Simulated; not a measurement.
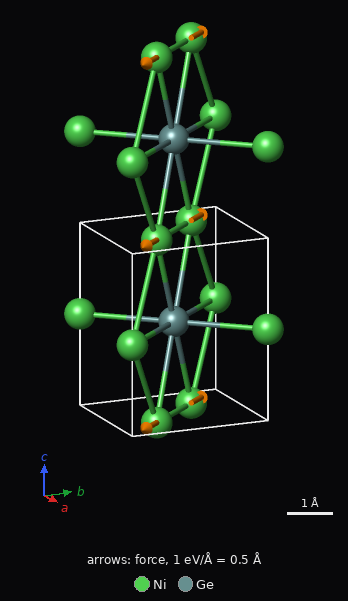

Starting geometry of crystalline Ni$_{3}$Ge (a generated structure, set up in Cmmm) (coarse preliminary run) with the computed forces as orange arrows. Style: ball-and-stick. Shown: the cell of the calculation, repeated 1 × 1 × 2 with one cell outlined, slightly off an axis.

Computed with DFT PBE, scalar-relativistic, plane waves, PAW. Set-up: plane-wave cutoff 420 eV; k-point mesh 6 × 6 × 4; occupations gaussian; smearing width 0.1 eV; collinear spin; cell and atoms relaxed; force threshold 0.04 eV/Å; at most 70 steps.

> What follows when this structure is relaxed?

It isn't relaxed: the largest force vector, on Ni atoms, is 1.82 eV/Å. The atoms end up moving mostly along the starting forces (cosine between the two patterns 1.00). The energy falls by 143 meV per atom in 5 accepted moves (7 points after the start). The largest force component goes from 1.8 to 0.00057 eV/Å. The pressure goes from 4.86 to 0.03 GPa. At 2 points the geometry stayed and the basis and grid were re-selected for the new cell (energy shift of less than 0.05 meV per atom at most each time). The largest moves relative to the cell, 0.21 Å, are those of Ni atoms. Ge stays in place. The volume changes by −0.5 %, with a = b 3.484 → 3.476 Å (−0.2 %), c 4.227 → 4.177 Å (−1.2 %), γ 98.5° → 90.8°. Some distances before and after: Ni–Ni 3.086 → 2.476 Å, Ni–Ni 2.193 → 2.473 Å, Ni–Ni 2.617 → 2.428 Å, Ge–Ni 2.274 → 2.441 Å. New near contacts form: Ni–Ni (3.09 → 2.48 Å). The space group stays Cmmm (No. 65). The program noted that the starting moments weren't kept. The run may lie on a higher electronic state than the lowest, so the end point isn't shown to be the ground-state structure. The run took 39 s on 4 threads of Arm Neoverse V1, on a shared host, peak memory 0.49 GiB.

Limits of the set-up: the k-point mesh may be coarse for a cell with partly filled bands.
